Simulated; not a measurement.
**Be: one change and its effect**

System: Be (P6/mmm, 1 atom in the cell).
Method of the first run: DFT, PBE, all-electron PAW with datasets made for the crystal, scalar-relativistic, no spin polarisation.

Text and figures count atoms from 1; the logs count them from 0 in places.

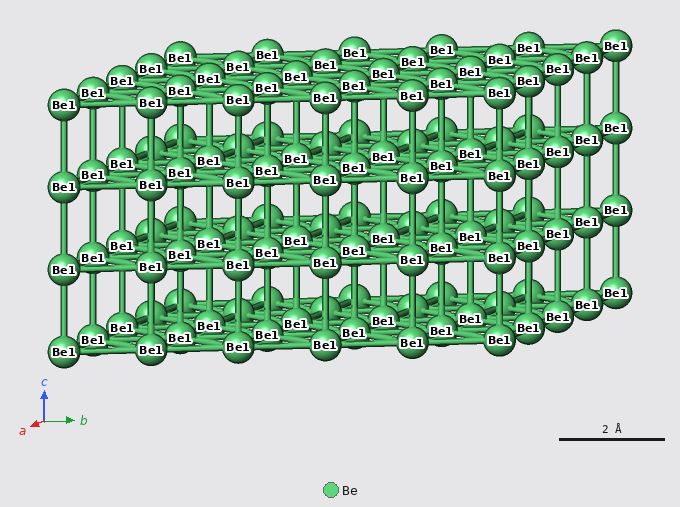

The structure (ball-and-stick view of the cell of the calculation, repeated 4 × 5 × 3, seen slightly off an axis; atoms are numbered from 1 in the order of the input). An atom can appear more than once, as a periodic image. Near neighbours in the periodic cell (some may lie outside the picture): Be has 8 Be at 1.59 to 1.69 Å.

The input, the first run:
```yaml
crystal:
  lattice:
    - [1.6897228717, 0.0, 0.0]
    - [-0.8448614359, 1.4633429323, 0.0]
    - [0.0, 0.0, 1.5851293412]
  atoms:
    - { symbol: Be, position: [0.0, 0.0, 0.0] }
kpoints:
  mp_grid: { grid: [20, 20, 18] }
scf:
  occupations: { method: fermi_dirac, width: 0.05 }
hamiltonian:
  xc: pbe
  pseudopotentials: { kind: all_electron, datasets: crystal }
output:
  forces: true
  stress: true
  eigenvalues: true
```

Command:
```bash
dft run input.yaml --threads 1 --pin off --max-ram 2048MiB --backend cpu --events-out ev --progress --plain --runs-dir out
```

Hardware: 1 thread of Arm Neoverse V1, 112 GiB of memory available, shared host.

Output, shortened to warnings, some set-up lines, iterations and results (the first run):
```
Basis set: ecut = 460 eV, 83 PW (Γ), exchange–correlation on 30×30×30 points (8 copies of the dense FFT grid, shifted against one another)
Symmetry: 24 space group operations
k-points: 440 of 7200
Initial density: superposition of atomic densities (neutral atoms: chi_scale 0, normalization atom)
[...]
SCF iter   1: F=—  HF=-398.576778 eV  |F-HF|=—  |Δ(HF+E_count)|=         —  Δρ=2.33e-2  dr2=1.06e-2  ethr=5.29e-4  ⟨swp⟩=3.0  Hψ=14612  notcnv=0
SCF iter   2: F=—  HF=-398.558915 eV  |F-HF|=—  |Δ(HF+E_count)|=   1.79e-2  Δρ=1.12e-2  dr2=2.39e-3  ethr=5.28e-4  ⟨swp⟩=2.2  Hψ=4457  notcnv=0  defer=5
SCF iter   3: F=—  HF=-398.567359 eV  |F-HF|=—  |Δ(HF+E_count)|=   8.44e-3  Δρ=4.38e-4  dr2=1.59e-6  ethr=6.49e-8  ⟨swp⟩=2.8  Hψ=9388  notcnv=0  defer=1
SCF iter   4: F=—  HF=-398.567169 eV  |F-HF|=—  |Δ(HF+E_count)|=   1.90e-4  Δρ=1.74e-4  dr2=2.86e-7  ethr=6.49e-8  ⟨swp⟩=2.9  Hψ=3160  notcnv=0  defer=1
SCF iter   5: F=—  HF=-398.567151 eV  |F-HF|=—  |Δ(HF+E_count)|=   1.73e-5  Δρ=3.17e-5  dr2=8.55e-9  ethr=1.43e-8  ⟨swp⟩=2.8  Hψ=3051  notcnv=0  defer=1
SCF iter   6: F=—  HF=-398.567150 eV  |F-HF|=—  |Δ(HF+E_count)|=   1.15e-6  Δρ=4.29e-6  dr2=2.09e-10  ethr=4.27e-10  ⟨swp⟩=2.9  Hψ=3159  notcnv=0
SCF iter   7: F=-398.567150 eV  HF=-398.567150 eV  |F-HF|=7.62e-11  |Δ(HF+E_count)|=   1.82e-8  Δρ=3.12e-7  dr2=1.23e-12  ethr=1.04e-11  ⟨swp⟩=2.9  Hψ=3160  notcnv=0
SCF 1 converged in 7 iterations: F = -398.567150 eV  dr2 = 1.23e-12
SCF converged after 7 iterations
Free energy (F): -398.567150 eV
Harris-Foulkes:  -398.567150 eV  (|F-HF|=7.62e-11)
Internal energy: -398.565599 eV  (E = F + TS)
E sigma→0 (E₀):  -398.566374 eV
Entropy (-TS):   -0.001552 eV (-1.552 meV/atom)
Past the cutoff: the bands carry plane waves up to 1.75 times it, of which those up to 1.5 times it add -0.000104 eV an atom, each by itself; the spheres take 0.000042 eV an atom off the energy for waves past 1.75 times it
By the cutoff:   a pressure is off by up to 0.013 GPa (1.2 times the spheres' own share and the shells' term, over an atom's volume, and 0.004 GPa: a bound that held against runs at twice the plane waves)
Past the cutoffs: a stress includes 0.0093 GPa for waves and charges beyond them, in addition to the slope of what the spheres take
In the spheres:  the bands' charges fall short by 3.0e-7 e at most (sound up to 1e-3), those of shells solved beside the bands by 2.2e-8 e (sound up to 5e-4)
Fermi energy:    19.475196 eV
--- Per-component energies (eV) ---
  E_band       = 21.053495
  E_kinetic    = 33.782090
  E_local      = -55.508488  (includes V_loc(G=0)·N_el)
  E_nonlocal   = 3.216145
  E_hartree    = 29.810385
  E_xc         = -22.148857
  E_vxc        = -29.219331  (∫ρ·V_xc dr)
  E_paw        = -723.520940  (= ΣΔE_a)
  E_vpaw       = -535.647342  (= ΣTr[D̂ρ^β])
  E_ewald      = -209.005574
  E_smearing   = -0.001552  (= −TS)
  E_closure    = 544.809641  (closes the sum)
  Σ components = -398.567150   (vs F -398.567150, Δ=-5.68e-14)
  The terms above E_closure are by the made datasets' own strengths, without shells solved beside the bands.
--- Forces (eV/Å), atoms counted from 1 ---
  atom   1  Be     0.00000000    -0.00000000     0.00000000
  max |Σ_I F_I| component: 2.05e-33 eV/Å
--- Stress (GPa, compression-positive) ---
      303.038521       0.000000      -0.000000
        0.000000     303.038521      -0.000000
       -0.000000      -0.000000     303.898017
  P = ⅓ Tr σ = 303.3250 GPa (3033.250 kbar)
  It holds what live shells' own plane waves past their cutoff add
```

For the second run the input was changed thus:
```diff
-  pseudopotentials: { kind: all_electron, datasets: crystal }
+  pseudopotentials: { kind: nc }
```

How does the second run compare with the first run?

The total energies belong to different models, so their difference says nothing on which is more stable or more accurate. The pressure goes from 303.33 to 306.98 GPa. The SCF takes 5 iterations against 7. The plane waves at Γ go from 83 to 665. The two runs start from different initial densities, which also moves the count.

Output (the second run):
```
Engine: dft, aarch64-unknown-linux-gnu
Pseudopotentials: kind: nc
Pseudopotential: Be, nc, valence charge 4, recommended cutoff 1800 eV (normal), Be.nc.paw
Functional definition: PBE
  parameter kappa = 0.804
  parameter beta = 0.06672455060314922
  exchange = pbe_x(kappa = kappa, mu = beta*pi^2/3)
  correlation = pbe_c(beta = beta)
Crystal: 1 atoms, lattice volume = 3.919 Å³
Basis set: ecut = 1800 eV, 665 PW (Γ), exchange–correlation on 48×48×48 points (8 copies of the dense FFT grid, shifted against one another)
Bands: 6, of which v1, the nominal top of the filled ones, is band 2 counted from 1 (1 counted from 0)
Symmetry: 24 space group operations
Space group: P6/mmm (ITA 191), of the structure as read, at distance tolerance 1.6e-5 Å
k-points: 440 of 7200
Non-local potential: Be, projectors of the file, l = 0: 2, l = 1: 2
Initial density: superposition of atomic densities (chi_scale 0.1, normalization cell)
Initial wavefunctions: pseudopotential atomic-orbital guess
Functional: x = pbe(κ = 0.804, μ = 0.2195149727645171), c = pbe(β = 0.06672455060314922)
SCF iter   1: F=—  HF=-388.035142 eV  |F-HF|=—  |Δ(HF+E_count)|=         —  Δρ=5.59e-2  dr2=2.53e-2  ethr=3.10e-3  ⟨swp⟩=5.3  Hψ=25261  notcnv=0
preconditioner: auto → none  [metal: Δε(μ)=0.014 eV  Ē_g=30.177 eV  σ=0.050 eV  W_gap=0.07  n_scr=0 (ndim 8)  ℏωp=26.5 eV  f_vac=0.000  D(μ)=0.19/eV (n_scr^D=0)]
SCF iter   2: F=—  HF=-388.023934 eV  |F-HF|=—  |Δ(HF+E_count)|=   1.12e-2  Δρ=2.40e-2  dr2=4.89e-3  ethr=6.32e-4  ⟨swp⟩=1.9  Hψ=7248  notcnv=0
SCF iter   3: F=—  HF=-388.021300 eV  |F-HF|=—  |Δ(HF+E_count)|=   2.63e-3  Δρ=6.33e-4  dr2=9.45e-7  ethr=1.22e-4  ⟨swp⟩=3.2  Hψ=4880  notcnv=0  defer=5
SCF iter   4: F=—  HF=-388.021303 eV  |F-HF|=—  |Δ(HF+E_count)|=   3.16e-6  Δρ=1.08e-4  dr2=4.37e-8  ethr=2.50e-9  ⟨swp⟩=6.7  Hψ=14800  notcnv=0
SCF iter   5: F=-388.021303 eV  HF=-388.021303 eV  |F-HF|=5.00e-10  |Δ(HF+E_count)|=   6.69e-9  Δρ=8.68e-6  dr2=7.39e-10  ethr=1.09e-9  ⟨swp⟩=3.2  Hψ=6260  notcnv=0
SCF 1 converged in 5 iterations: F = -388.021303 eV  dr2 = 7.39e-10
SCF converged after 5 iterations
Free energy (F): -388.021303 eV
Harris-Foulkes:  -388.021303 eV  (|F-HF|=5.00e-10)
Internal energy: -388.019799 eV  (E = F + TS)
E sigma→0 (E₀):  -388.020551 eV
Entropy (-TS):   -0.001504 eV (-1.504 meV/atom)
Fermi energy:    19.591003 eV
--- Per-component energies (eV) ---
  E_band       = -142.232659
  E_kinetic    = 316.373521
  E_local      = -176.247377  (includes V_loc(G=0)·N_el)
  E_nonlocal   = -300.708603
  E_hartree    = 59.359240
  E_xc         = -77.791006
  E_vxc        = -100.368336  (∫ρ·V_xc dr)
  E_ewald      = -209.005574
  E_smearing   = -0.001504  (= −TS)
  E_closure    = 0.000000  (closes the sum)
  Σ components = -388.021303   (vs F -388.021303, Δ=0.00e0)
--- Forces (eV/Å), atoms counted from 1 ---
  atom   1  Be     0.00000000     0.00000000     0.00000000
  max |Σ_I F_I| component: 2.05e-33 eV/Å
--- Stress (GPa, compression-positive) ---
      306.942070       0.000000      -0.000000
        0.000000     306.942070      -0.000000
       -0.000000      -0.000000     307.049123
  P = ⅓ Tr σ = 306.9778 GPa (3069.778 kbar)
--- Band table (eV; the first three rows and the last of 440) ---
  k-point 0: bands = ["-82.1619", "2.6782", "44.6958", "49.9883", "49.9883", "53.3571"]
  k-point 1: bands = ["-82.1523", "2.7694", "42.2248", "50.1394", "50.1394", "56.2606"]
  k-point 2: bands = ["-82.1245", "3.0409", "38.0373", "50.5887", "50.5887", "61.7438"]
  k-point 439: bands = ["-81.4930", "24.3585", "24.6289", "26.8911", "33.3733", "35.9496"]
```

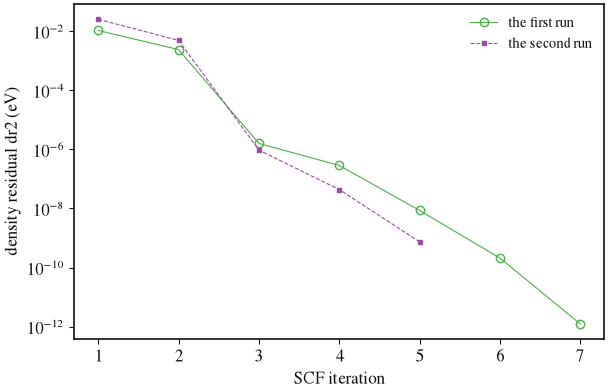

Convergence of the two runs: density residual dr2 against the SCF iteration. The first run takes 7 iterations in all, and the second run takes 5.

The two runs side by side:

| quantity | the first run | the second run |
| --- | --- | --- |
| outcome | converged | converged |
| free energy per atom (eV) | −398.5672 | −388.0213 |
| energy per atom, smearing taken to zero (eV) | −398.5664 | −388.0206 |
| pressure (GPa) | 303.33 | 306.98 |
| largest force (eV/Å) | 0.000 | 0.000 |
| SCF iterations | 7 | 5 |
| irreducible k-points | 440 | 440 |
| plane waves at Γ | 83 | 665 |
| wall time (shared host) | 6.3 s | 5.5 s |

For the first run: Warnings: some printed levels are not accurate. The cell is under a pressure of 303 GPa at this level, so it is not at its volume of zero pressure. For the second run: The cell is under a pressure of 307 GPa at this level, so it is not at its volume of zero pressure.
